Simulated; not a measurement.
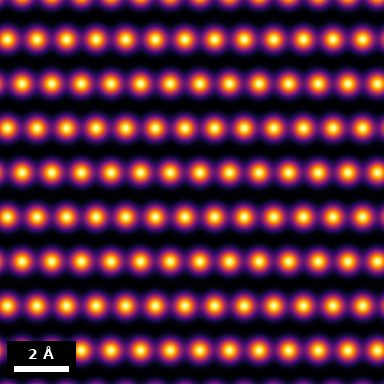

Dark-field STEM-like image of a crystal. Simulation: incoherent imaging, intensity Z^1.7 per atom, probe width 0.65 Å, thin sample.

**What two-dimensional lattice does the image show, and how large is its cell?**

The pattern repeats on a centred rectangular net of 1.1 × 3.2 Å.

**What is the plane group of the image?**

c2mm: perpendicular mirror lines on a centred net, with further twofold points between them.

**How many columns does the smallest repeating cell hold, and how many levels of brightness?**

1 column in the primitive cell of 1.7 Å², all of one brightness.

The crystal is Ni (Pm-3m, No. 221) seen along [221]. Structure: the geometry given to an electronic-structure calculation, possibly off equilibrium; the starting structure was generated, so it need not be a known form of this composition.

Run time: the calculation behind this (2 atoms in its input) needed 85 s of wall time on 2 threads of Intel Xeon 6975P-C (Granite Rapids). The host was shared with other jobs. The program was a development build.
